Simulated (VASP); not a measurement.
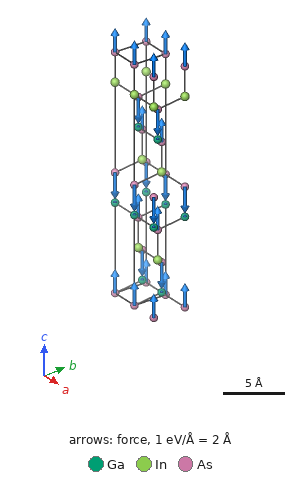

Starting geometry of crystalline InGaAs₂ (a generated structure, set up in R3m) with the computed forces as blue arrows. Style: ball-and-stick. Shown: the conventional cell (3 times the calculation's cell), repeated 2 × 1 × 1 with one cell outlined, slightly off an axis. Lengths and directions refer to the drawn axes.

The run lets cell and atoms move.

These are results of VASP, Kohn-Sham DFT of a periodic cell, PBEsol, VASP PAW PBE potentials, recommended, not measurements.

The input:
```
  PREC = Accurate
  ENCUT = 600
  EDIFF = 1E-6
  ISMEAR = 0
  SIGMA = 0.02
  LREAL = F
  LASPH = T
  NELM = 60
  ALGO = Normal
  ISIF = 3
  LWAVE = F
  LCHARG = F
  GGA = PS
  IBRION = 2
  NSW = 60
  EDIFFG = -0.005
```

Launched with:
```bash
cat potpaw_PBE.64/Ga_d/POTCAR potpaw_PBE.64/In_d/POTCAR potpaw_PBE.64/As/POTCAR > POTCAR
mpirun -np 1 vasp_std > vasp.out
```

Is this structure relaxed? If not, where do the atoms go?

It isn't relaxed: the largest force vector, on an As atom, is 1.15 eV/Å. The atoms end up moving mostly along the starting forces (cosine between the two patterns 0.93). The energy falls by 0.141 eV per cell of the calculation in 12 geometry steps. Largest force component: 0.67 eV/Å at the start, 0.0022 eV/Å at the end. The pressure goes from 0.28 to 0.01 GPa. An As atom moves most relative to the cell: 0.13 Å along +c. Largest moves by element: As 0.13 Å, Ga 0.03 Å, In 0.01 Å. The volume changes by −0.9 %, with a = b 4.192 → 4.236 Å (+1.0 %), c 20.537 → 19.927 Å (−3.0 %). Some distances before and after: As–Ga 2.567 → 2.439 Å, As–In 2.567 → 2.626 Å, As–Ga 2.567 → 2.536 Å. Among the angles between lasting bonds that change: Ga–As–In 109.5° → 105.4°, As–Ga–As 109.5° → 105.4°, As–Ga–As 109.5° → 113.2°. The space group stays R3m (No. 160). It ran on 1 thread of Intel(R) Xeon(R) Platinum 8259CL CPU @ 2.50GHz (Skylake/Cascade Lake), on a shared host.

Run time: the PBEsol cell relaxation behind this (4 atoms in its input) took 2.8 min of wall time on one MPI rank of Intel Xeon Platinum 8259CL (Skylake/Cascade Lake). The machine was shared with other jobs, which can slow a run.
